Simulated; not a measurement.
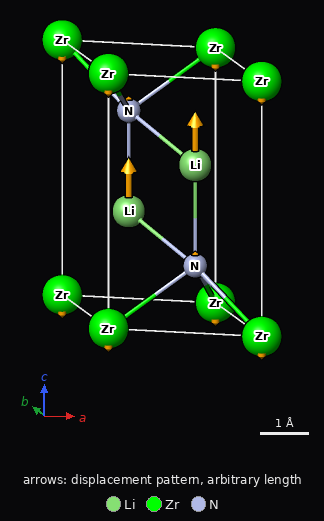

One vibrational mode of a crystal of Li$_{2}$ZrN$_{2}$ (a generated structure) at the zone centre. The orange arrows give the relative displacements of the atoms. A ball-and-stick model of the cell of the calculation, seen slightly off an axis.

Computed with an electronic-structure code, DFT PBE, scalar-relativistic, plane waves, PAW.

Input file:
```yaml
crystal:
  lattice:
    - [3.2863317328, 0.0, 0.0]
    - [-1.6431658664, 2.8460467659, 0.0]
    - [0.0, 0.0, 5.4677009021]
  atoms:
    - { symbol: Li, position: [0.6666666667, 0.3333333333, 0.617795892] }
    - { symbol: Li, position: [0.3333333333, 0.6666666667, 0.382204108] }
    - { symbol: Zr, position: [0.0, 0.0, 0.0] }
    - { symbol: "N", position: [0.6666666667, 0.3333333333, 0.222652797] }
    - { symbol: "N", position: [0.3333333333, 0.6666666667, 0.777347203] }
basis:
  ecutwfc: 420
kpoints:
  mp_grid: { grid: [12, 12, 6] }
hamiltonian:
  xc: pbe
scf:
  occupations: { method: fixed }
output:
  eigenvalues: true
phonons:
  method: dfpt
  dielectric: true
  rigid_motions: translations
  eigenvectors: true
  qmesh: [3, 3, 1]
  temperatures: { t_max: 1000, t_step: 100 }
  qpath:
    path:
      - [[0.0, 0.0, 0.0], [0.5, 0.0, 0.0], [0.33333333, 0.33333333, 0.0], [0.0, 0.0, 0.0], [0.0, 0.0, 0.5], [0.5, 0.0, 0.5], [0.33333333, 0.33333333, 0.5], [0.0, 0.0, 0.5]]
      - [[0.5, 0.0, 0.5], [0.5, 0.0, 0.0]]
      - [[0.33333333, 0.33333333, 0.5], [0.33333333, 0.33333333, 0.0]]
    npoints: 8
```

Run as
```bash
dft run input.yaml --threads 1 --pin off --max-ram 2560MiB --backend cpu --events-out ev --progress --plain --runs-dir out
```

Frequencies are those without the non-analytic (LO–TO) term.

> Give the symmetry, activity and frequency of this mode.

This is the A₂u mode at 495 cm⁻¹, optical level 5 of 8, counted from below, infrared-active by symmetry. The Li and N sublattices move against the Zr sublattice, along c; it stretches the Li–N bonds (2.16 Å); the kinetic energy is shared as Li 79 %, Zr 19 %, N 2 %. Its infrared intensity is 3 (D/Å)²/amu.

Time and hardware: the PBE phonon run behind this took 27 min (wall time) on one thread of Intel Xeon at 2.5 GHz (Skylake/Cascade Lake), with a peak memory of 1.4 GiB. The host was shared, so the time is rough. The program was a development build.
